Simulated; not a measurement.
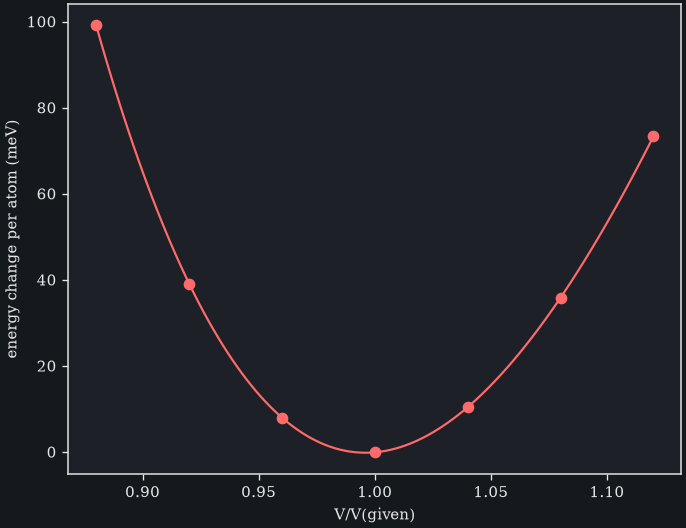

The figure shows the energy change per atom against V/V(given).

Computed with an electronic-structure code: plane-wave DFT, scalar-relativistic PAW made under PBE with cores redone for the functional, no dispersion; the given relaxed cell is scaled uniformly, energy at zero smearing counts from the unscaled cell, pressure at the given Fermi-Dirac smearing is positive in compression. Level: PBEsol, no spin polarisation.

For which of these solids was it computed?
A. V, Fd-3m (No. 227), 17.6 Å³/atom
B. Nb, Fd-3m (No. 227), 24.6 Å³/atom
C. K, Pm-3m (No. 221), 77.0 Å³/atom

B, Nb: energy change per atom from 0.00 meV to 99.11 meV, V0 24.46 Å³/atom, B0 76.7 GPa. The others give: K, energy change per atom from 0.00 meV to 10.94 meV, V0 75.64 Å³/atom, B0 2.95 GPa; V, energy change per atom from 0.00 meV to 62.33 meV, V0 17.4 Å³/atom, B0 75.1 GPa.

Time and hardware: 21 timed runs behind this (PBEsol equation of state) took 0.76 to 1.6 s of wall time each (median 0.96 s), on 2 threads of Arm Neoverse V1 or Arm Neoverse V2 (where recorded). Some hosts were shared, and the program was a development build.
